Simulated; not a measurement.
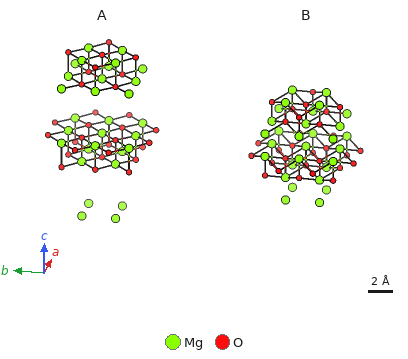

Two geometries of solid MgO (built on the HgF-139 type type), drawn at one scale. One is the start of a relaxation, the other its converged end. The picture is a ball-and-stick view of the atoms within 5.0 Å of the atom that moves most (axes of the conventional cell (2 times the calculation's cell)), seen from a free direction. Lengths and directions refer to the drawn axes.

All numbers below come from an electronic-structure code, DFT, PBEsol, plane waves, PAW. Settings: plane-wave cutoff 420 eV; k-point mesh 10 × 10 × 10; occupations fermi dirac; smearing width 0.03 eV; no spin polarisation; cell and atoms relaxed; force threshold 0.01 eV/Å; at most 120 steps.

Which geometry has the lower energy?

Answer. Structure A is the relaxed one. After 30 accepted moves (40 points after the start) the energy has fallen by 1801 meV per atom. Largest force component: 10 eV/Å at the start, 0.00066 eV/Å at the end. The pressure goes from 42.55 to 0.01 GPa. The SCF was repeated 10 times at an unchanged geometry on a basis and grid sized afresh for the cell, which shifted the energy by 44.8 meV per atom at most. The largest moves relative to the cell, 0.83 Å, are those of Mg atoms. By element the largest moves are Mg 0.83 Å, O 0.24 Å. The volume changes by +57.0 %, with a = b 2.902 → 2.876 Å (−0.9 %), c 8.760 → 13.999 Å (+59.8 %). Near-neighbour distances that change, for instance: Mg–Mg 2.023 → 4.894 Å, Mg–O 1.720 → 2.156 Å, Mg–O 2.148 → 2.035 Å. Bond angles that change, for instance: O–Mg–O 145.5° → 177.1°, Mg–O–Mg 145.5° → 177.1°, O–Mg–O 72.8° → 91.4°. The space group stays I4/mmm (No. 139). The run took 89 s on 2 threads of Intel(R) Xeon(R) Platinum 8259CL CPU @ 2.50GHz (Skylake/Cascade Lake), on a shared host, peak memory 0.46 GiB.

Limits of the set-up: layers or molecules are held without a dispersion correction, so any spacing between them is unreliable.
